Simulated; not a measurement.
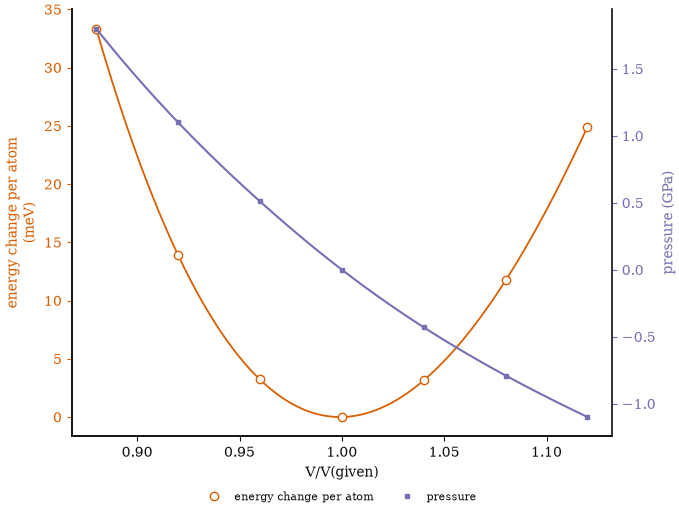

Computed with an electronic-structure code: plane-wave DFT, scalar-relativistic PAW made under PBE with cores redone for the functional, no dispersion; the given relaxed cell is scaled uniformly, energy at zero smearing counts from the unscaled cell, pressure at the given Fermi-Dirac smearing is positive in compression. Level: PBE, no spin polarisation.

wave cutoff 420 eV; smearing width 0.1 eV; k mesh 10×10×5.

Cell as given: a = 4.272 Å, b = 4.272 Å, c = 6.999 Å, α = 90.00°, β = 90.00°, γ = 120.00°; 2 atoms.

Caption: Energy change per atom and pressure against V/V(given) for Sr, space group P6_3/mmc (No. 194).

V(given) is 55.30 Å³/atom.

A third-order Birch–Murnaghan fit gives V0 = 55.25 Å³/atom, B0 = 11.5 GPa. The energy change per atom is 33.34 meV at V/V(given) 0.88 and 24.92 meV at 1.12; the lowest computed point is at V/V(given) 1.00 (0.00 meV). The pressure falls from 1.80 GPa at V/V(given) 0.88 to −1.10 GPa at 1.12, and changes sign near 1.00.

Cost: 7 timed runs behind this (PBE equation of state; inputs of 2 atoms) took 5.1 to 9.5 s of wall time each (median 5.7 s), on one thread of Intel Xeon Platinum 8259CL (Skylake/Cascade Lake). The hosts were shared, so the times are rough. The program was a development build.
